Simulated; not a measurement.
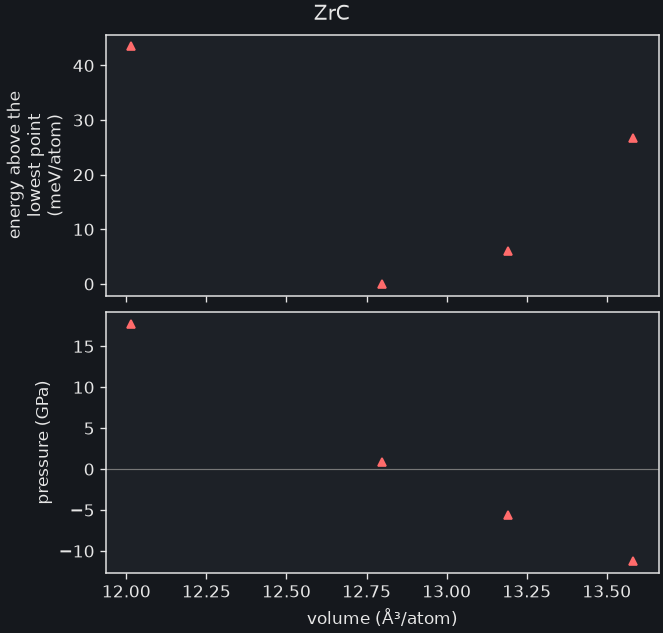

The plot gives the computed energy above the lowest point and pressure against volume for ZrC, space group Fm-3m (No. 225) (one of a set of cubic test structures, which need not be the stable phase).

Computed with a development build: equation of state of a cubic crystal from periodic Kohn-Sham density functional theory without spin, third-order Birch-Murnaghan fit to the free energies; pressure corrected for the finite basis. Level: HSE06.

- structure type: rock salt
- atoms in cell: 2
- space group number: 225
- lattice centring: face-centred primitive
- k mesh: 4×4×4
- occupation method: Fermi–Dirac
- occupation width: 0.1 eV
- wave cutoff: 700 eV
- datasets: hard PAW
- density tolerance: 1e-10 eV
- bands: 12
- density cutoff ratio: 4
- search for lower states: default
- exchange singularity: regularized

The point at volume 12.41 Å³/atom is left out of the plot. What does the calculation give there?

```csv
volume (Å³/atom),energy above the lowest point (meV/atom),pressure (GPa)
12.41,11.5,8.7
```

Keep in mind: coarse k-mesh, values are not converged in k; pseudopotentials made with PBE, not this functional.
